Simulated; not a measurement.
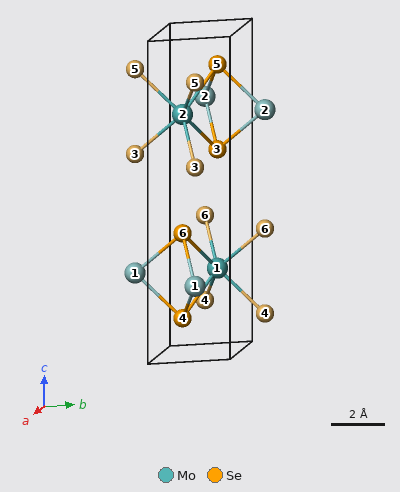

The starting structure (ball-and-stick view of the cell of the calculation, seen slightly off an axis; neighbours outside the cell are drawn fainter; atoms are numbered from 1 in the order of the input).

# Geometry relaxation, with input and output: MoSe₂ (part 1 of 2)

- system: MoSe₂ (6 atoms in the cell)
- method: DFT PBE+D3(BJ), scalar-relativistic, plane waves, PAW, no spin polarisation

The structure was built on a prototype by a generator; it need not be a known phase. Figures and captions count atoms from 1; the log counts them from 0 in places.

Input
```yaml
crystal:
  lattice:
    - [3.2782123951, 0.0, 0.0]
    - [-1.6391061976, 2.8390152132, 0.0]
    - [0.0, 0.0, 12.7256757932]
  atoms:
    - { symbol: Mo, position: [0.3333333333, 0.6666666667, 0.25] }
    - { symbol: Mo, position: [0.6666666667, 0.3333333333, 0.75] }
    - { symbol: Se, position: [0.3333333333, 0.6666666667, 0.6184687361] }
    - { symbol: Se, position: [0.6666666667, 0.3333333333, 0.1184687361] }
    - { symbol: Se, position: [0.3333333333, 0.6666666667, 0.8815312639] }
    - { symbol: Se, position: [0.6666666667, 0.3333333333, 0.3815312639] }
basis:
  ecutwfc: 420
kpoints:
  mp_grid: { grid: [9, 9, 2] }
hamiltonian:
  xc: pbe
  dispersion: d3bj
scf:
  occupations: { method: gaussian, width: 0.02 }
output:
  forces: true
  stress: true
  eigenvalues: true
  write_density: true
  write_potential: true
  elf: true
  volumetric_format: npy
relax:
  adjacent_minimum: "off"
  f_tol: 0.005
  max_steps: 80
  cell: { stress_tol: 0.05 }
```

Hardware: 4 threads of Arm Neoverse V2, 112 GiB of memory available, shared host.

Launched with:
```bash
dft run input.yaml --threads 4 --pin off --max-ram 10240MiB --backend cpu --events-out ev --progress --plain --runs-dir out
```

What the program printed
```
Engine: dft, aarch64-unknown-linux-gnu
Pseudopotentials: kind: paw
Pseudopotential: Mo, paw, valence charge 14, recommended cutoff 420 eV (normal), Mo.paw
Pseudopotential: Se, paw, valence charge 16, recommended cutoff 420 eV (normal), Se.paw
Functional definition: PBE
  parameter kappa = 0.804
  parameter beta = 0.06672455060314922
  exchange = pbe_x(kappa = kappa, mu = beta*pi^2/3)
  correlation = pbe_c(beta = beta)
Crystal: 6 atoms, lattice volume = 118.437 Å³
Basis set: ecut = 420 eV, 2347 PW (Γ), exchange–correlation on 48×48×180 points (8 copies of the dense FFT grid, shifted against one another)
Bands: 56, of which v1, the nominal top of the filled ones, is band 46 counted from 1 (45 counted from 0)
Symmetry: 24 space group operations
Space group: P63/mmc (ITA 194), of the structure as read, at distance tolerance 4.9e-5 Å
k-points: 24 of 162
Non-local potential: Mo, projectors of the file, l = 0: 3, l = 1: 2, l = 2: 2, l = 3: 1
Non-local potential: Se, projectors of the file, l = 0: 2, l = 1: 2, l = 2: 3, l = 3: 1
PAW form: soft (Blöchl's): semilocal exchange-correlation on the pseudo side does not see the compensation charge
PAW one-centre angular grid: Mo, 590 points (default); XC on 64 Gauss nodes
PAW one-centre angular grid: Se, 590 points (default); XC on 64 Gauss nodes
Initial density: superposition of atomic densities (neutral atoms: chi_scale 0, normalization atom), corrected by the library's trained network
Initial wavefunctions: pseudopotential atomic-orbital guess
Functional: x = pbe(κ = 0.804, μ = 0.2195149727645171), c = pbe(β = 0.06672455060314922)
SCF iter   1: F=—  HF=-31795.161313 eV  |F-HF|=—  |Δ(HF+E_count)|=         —  Δρ=5.12e-3  dr2=1.74e-2  ethr=1.77e-3  ⟨swp⟩=6.4  Hψ=4712  notcnv=0  defer=1
preconditioner: auto → Resta (q_TF=auto, 2.616 Å⁻¹)  ε∞=6.6  [insulator: Δε(μ)=0.852 eV  Ē_g=8.646 eV  σ=0.020 eV  W_gap=1.00  n_scr=40 (ndim 8)  ℏωp=20.5 eV  f_vac=0.032  D(μ)=0.00/eV (n_scr^D=0)  ε∞_Penn≈6.6]
SCF iter   2: F=—  HF=-31795.169663 eV  |F-HF|=—  |Δ(HF+E_count)|=   8.35e-3  Δρ=2.91e-3  dr2=3.70e-3  ethr=1.89e-5  ⟨swp⟩=2.0  Hψ=2177  notcnv=0  defer=48
SCF iter   3: F=—  HF=-31795.172230 eV  |F-HF|=—  |Δ(HF+E_count)|=   2.57e-3  Δρ=1.60e-3  dr2=1.11e-3  ethr=4.02e-6  ⟨swp⟩=2.2  Hψ=1771  notcnv=0  defer=48
SCF iter   4: F=—  HF=-31795.173503 eV  |F-HF|=—  |Δ(HF+E_count)|=   1.27e-3  Δρ=1.06e-4  dr2=7.79e-6  ethr=1.20e-6  ⟨swp⟩=2.0  Hψ=1799  notcnv=0  defer=48
SCF iter   5: F=—  HF=-31795.173514 eV  |F-HF|=—  |Δ(HF+E_count)|=   1.03e-5  Δρ=5.00e-5  dr2=2.17e-6  ethr=8.47e-9  ⟨swp⟩=2.0  Hψ=2352  notcnv=0  defer=48
SCF iter   6: F=—  HF=-31795.173516 eV  |F-HF|=—  |Δ(HF+E_count)|=   1.82e-6  Δρ=1.44e-5  dr2=2.96e-7  ethr=2.36e-9  ⟨swp⟩=2.0  Hψ=2310  notcnv=0  defer=48
SCF iter   7: F=-31795.173516 eV  HF=-31795.173516 eV  |F-HF|=1.40e-8  |Δ(HF+E_count)|=   1.54e-7  Δρ=4.07e-6  dr2=3.31e-8  ethr=1.09e-10  ⟨swp⟩=12.2  Hψ=8249  notcnv=0
SCF 1 converged in 7 iterations: F = -31795.173516 eV  dr2 = 3.31e-8
  greatest PAW one-centre occupation: 1.000 electrons in one spin orbital (limit 2), on the Se atom at site 5 (counted from 0), in its partial waves of l = 2
relax step   1: F+E_penalty+E_count = -31795.17351575 eV  Δ(F+E_penalty+E_count) = +0.000e0 eV  max|allowed force component| = 4.938e-3 eV/Å  Δτ_max = 0.0000 Å  P = -0.064 GPa  Ω = 118.437 Å³  (7 SCF iters, dr2 threshold 1.00e-7 eV, accepted)
Crystal: 6 atoms, lattice volume = 118.320 Å³
Initial density: handed on by an earlier stage of this run
Initial wavefunctions: those handed on with the density
iter 1 solved again at ethr=1.79e-7 eV; its pass at ethr=3.10e-3 eV (dr2=1.64e-4 eV) is discarded
SCF iter   1: F=—  HF=-31795.173516 eV  |F-HF|=—  |Δ(HF+E_count)|=         —  Δρ=1.88e-4  dr2=1.62e-4  ethr=1.79e-7  ⟨swp⟩=2.4  Hψ=5426  notcnv=0
preconditioner: auto → Resta (q_TF=auto, 2.616 Å⁻¹)  ε∞=6.6  [insulator: Δε(μ)=0.854 eV  Ē_g=8.643 eV  σ=0.020 eV  W_gap=1.00  n_scr=40 (ndim 8)  ℏωp=20.5 eV  f_vac=0.029  D(μ)=0.00/eV (n_scr^D=0)  ε∞_Penn≈6.6]
SCF iter   2: F=—  HF=-31795.173498 eV  |F-HF|=—  |Δ(HF+E_count)|=   1.80e-5  Δρ=1.11e-4  dr2=1.77e-5  ethr=1.76e-7  ⟨swp⟩=2.0  Hψ=1520  notcnv=0
SCF iter   3: F=—  HF=-31795.173500 eV  |F-HF|=—  |Δ(HF+E_count)|=   2.00e-6  Δρ=4.83e-5  dr2=6.70e-6  ethr=1.93e-8  ⟨swp⟩=2.0  Hψ=1657  notcnv=0
SCF iter   4: F=—  HF=-31795.173499 eV  |F-HF|=—  |Δ(HF+E_count)|=   9.34e-7  Δρ=2.30e-5  dr2=1.43e-6  ethr=7.28e-9  ⟨swp⟩=2.2  Hψ=2291  notcnv=0
SCF iter   5: F=—  HF=-31795.173499 eV  |F-HF|=—  |Δ(HF+E_count)|=   3.46e-7  Δρ=6.85e-6  dr2=1.05e-7  ethr=1.56e-9  ⟨swp⟩=2.1  Hψ=1762  notcnv=0
SCF iter   6: F=-31795.173499 eV  HF=-31795.173499 eV  |F-HF|=2.07e-10  |Δ(HF+E_count)|=   8.85e-9  Δρ=1.49e-6  dr2=4.25e-9  ethr=2.13e-11  ⟨swp⟩=7.9  Hψ=7581  notcnv=0
SCF 2 converged in 6 iterations: F = -31795.173499 eV  dr2 = 4.25e-9
relax step   2: F+E_penalty+E_count = -31795.17349859 eV  Δ(F+E_penalty+E_count) = +1.716e-5 eV  max|allowed force component| = 1.128e-3 eV/Å  Δτ_max = 0.0006 Å  P = +0.079 GPa  Ω = 118.320 Å³  energy of the carried Pulay correction = +1.523e-5 eV  (6 SCF iters, dr2 threshold 1.96e-8 eV, rejected (line search))
Crystal: 6 atoms, lattice volume = 118.417 Å³
iter 1 solved again at ethr=8.11e-8 eV; its pass at ethr=3.10e-3 eV (dr2=7.47e-5 eV) is discarded
SCF iter   1: F=—  HF=-31795.173555 eV  |F-HF|=—  |Δ(HF+E_count)|=         —  Δρ=1.17e-4  dr2=7.26e-5  ethr=8.11e-8  ⟨swp⟩=2.1  Hψ=5400  notcnv=0
preconditioner: auto → Resta (q_TF=auto, 2.616 Å⁻¹)  ε∞=6.6  [insulator: Δε(μ)=0.852 eV  Ē_g=8.639 eV  σ=0.020 eV  W_gap=1.00  n_scr=40 (ndim 8)  ℏωp=20.5 eV  f_vac=0.029  D(μ)=0.00/eV (n_scr^D=0)  ε∞_Penn≈6.6]
SCF iter   2: F=—  HF=-31795.173551 eV  |F-HF|=—  |Δ(HF+E_count)|=   3.81e-6  Δρ=7.14e-5  dr2=8.02e-6  ethr=7.90e-8  ⟨swp⟩=2.0  Hψ=1520  notcnv=0
SCF iter   3: F=—  HF=-31795.173546 eV  |F-HF|=—  |Δ(HF+E_count)|=   5.38e-6  Δρ=2.97e-5  dr2=3.21e-6  ethr=8.72e-9  ⟨swp⟩=2.0  Hψ=1660  notcnv=0
SCF iter   4: F=—  HF=-31795.173545 eV  |F-HF|=—  |Δ(HF+E_count)|=   4.95e-7  Δρ=1.34e-5  dr2=5.93e-7  ethr=3.49e-9  ⟨swp⟩=2.6  Hψ=2142  notcnv=0
SCF iter   5: F=—  HF=-31795.173545 eV  |F-HF|=—  |Δ(HF+E_count)|=   1.38e-7  Δρ=4.29e-6  dr2=4.55e-8  ethr=6.45e-10  ⟨swp⟩=2.0  Hψ=1794  notcnv=0
SCF iter   6: F=—  HF=-31795.173545 eV  |F-HF|=—  |Δ(HF+E_count)|=   2.38e-9  Δρ=1.03e-6  dr2=2.12e-9  ethr=4.94e-11  ⟨swp⟩=2.0  Hψ=1686  notcnv=0
SCF iter   7: F=—  HF=-31795.173545 eV  |F-HF|=—  |Δ(HF+E_count)|=  9.50e-10  Δρ=2.26e-7  dr2=8.31e-11  ethr=2.31e-12  ⟨swp⟩=2.0  Hψ=1775  notcnv=0
SCF iter   8: F=-31795.173545 eV  HF=-31795.173545 eV  |F-HF|=3.64e-12  |Δ(HF+E_count)|=  8.00e-11  Δρ=6.19e-8  dr2=6.03e-12  ethr=1.00e-12  ⟨swp⟩=6.0  Hψ=6012  notcnv=0
SCF 3 converged in 8 iterations: F = -31795.173545 eV  dr2 = 6.03e-12
relax step   3: F+E_penalty+E_count = -31795.17354511 eV  Δ(F+E_penalty+E_count) = -2.937e-5 eV  max|allowed force component| = 5.923e-4 eV/Å  Δτ_max = 0.0006 Å  P = -0.007 GPa  Ω = 118.417 Å³  energy of the carried Pulay correction = +2.285e-6 eV  (8 SCF iters, accepted)
Initial wavefunctions: pseudopotential atomic-orbital guess (no wavefunctions were taken with the density)
iter 1 solved again at ethr=5.96e-8 eV; its pass at ethr=3.10e-3 eV (dr2=5.48e-5 eV) is discarded
SCF iter   1: F=—  HF=-31795.173538 eV  |F-HF|=—  |Δ(HF+E_count)|=         —  Δρ=1.48e-6  dr2=9.80e-10  ethr=5.96e-8  ⟨swp⟩=3.6  Hψ=8463  notcnv=0
eigensolver tolerance schedule: the retry pair's looser diagonalisation over-reported the residual by 55931.51 of it (diagonalisation noise at an unbounded share of the residual, at the tolerance the schedule requests for it); recorded, not acted on — ethr = c·dr2/N_el stays at c = 1.0e-1
preconditioner: auto → Resta (q_TF=auto, 2.616 Å⁻¹)  ε∞=6.6  [insulator: Δε(μ)=0.851 eV  Ē_g=8.639 eV  σ=0.020 eV  W_gap=1.00  n_scr=40 (ndim 8)  ℏωp=20.5 eV  f_vac=0.029  D(μ)=0.00/eV (n_scr^D=0)  ε∞_Penn≈6.6]
SCF iter   2: F=—  HF=-31795.173543 eV  |F-HF|=—  |Δ(HF+E_count)|=   4.20e-6  Δρ=7.59e-7  dr2=1.80e-10  ethr=1.07e-12  ⟨swp⟩=3.8  Hψ=3462  notcnv=0
SCF iter   3: F=-31795.173543 eV  HF=-31795.173543 eV  |F-HF|=7.28e-12  |Δ(HF+E_count)|=  6.18e-11  Δρ=3.85e-7  dr2=5.46e-11  ethr=1.00e-12  ⟨swp⟩=7.2  Hψ=6280  notcnv=0
SCF 4 converged in 3 iterations: F = -31795.173543 eV  dr2 = 5.46e-11
relax step   4: F+E_penalty+E_count = -31795.17354251 eV  Δ(F+E_penalty+E_count) = +2.601e-6 eV  max|allowed force component| = 5.900e-4 eV/Å  Δτ_max = 0.0000 Å  P = -0.007 GPa  Ω = 118.417 Å³  stress off target by 9.28e-3 GPa  SCF on the basis re-selected at this cell (its energy is not comparable with the rows above)  (3 SCF iters)
```

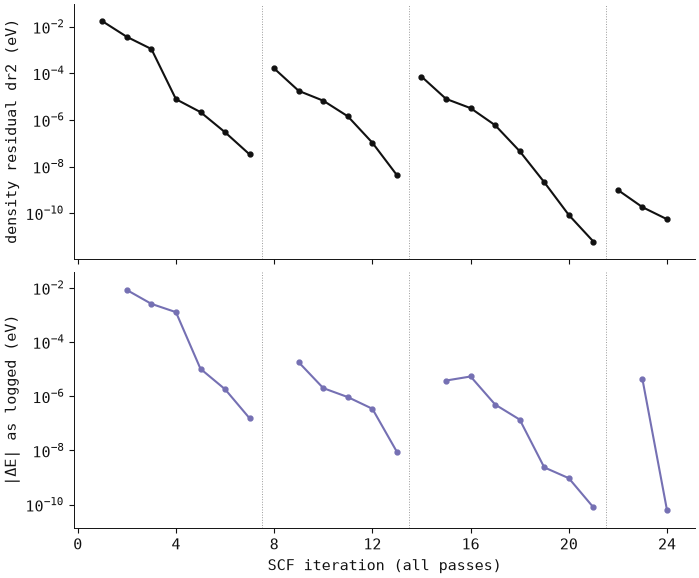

Convergence of the self-consistent field: density residual dr2 and size of the energy change against the SCF iteration. The dotted lines part the SCF passes of the relaxation: geometry steps, rejected trials and re-solves on a re-selected basis. The passes take 7, 6, 8 and 3 iterations.

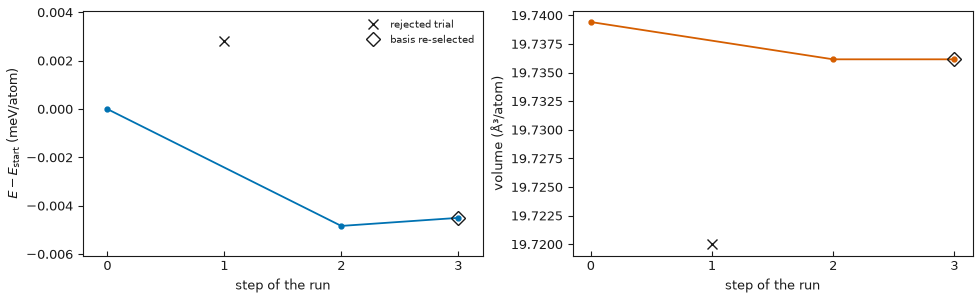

Progress of the relaxation, step by step (the first geometry is step 0 here and step 1 in the log). The energy falls by next to nothing (0.0 meV per atom) in 2 geometry steps. Largest force component: 0.0049 eV/Å at the start, 0.00059 eV/Å at the end. The pressure goes from −0.06 to −0.01 GPa. The line search rejected the trial step at point 1 (counted from 0) and went back. No atom moves by more than 0.005 Å relative to the cell. The space group stays P6_3/mmc (No. 194). A last SCF at the same geometry on a re-selected plane-wave basis shifts the energy by +0.0 meV per atom. (Atoms are counted from 1 in the order of the input.)

```
basis re-selected at this cell: Δ(F+E_penalty+E_count) = +2.601e-6 eV, ΔP = +0.000 GPa vs the last step (what re-selecting the basis moved, of the pressure what is left beyond the Pulay correction that the steps carried, after the strain that the cell walked since its last selection, with what the two solves' SCF thresholds leave and, on support functions, any second-order correction that the steps lacked; it is no measure of the basis error at this ecutwfc). This SCF's stress stands 9.28e-3 GPa from its target on what of the cell is left free (relax.cell.stress_tol is 5.00e-2 GPa) and its largest allowed force component is 5.90e-4 eV/Å (relax.f_tol is 5.00e-3 eV/Å): within both
SCF converged after 3 iterations
Free energy (F): -31795.173543 eV
Harris-Foulkes:  -31795.173543 eV  (|F-HF|=7.28e-12)
Internal energy: -31795.173543 eV  (E = F + TS)
E sigma→0 (E₀):  -31795.173543 eV
Fermi energy:    13.273422 eV
```
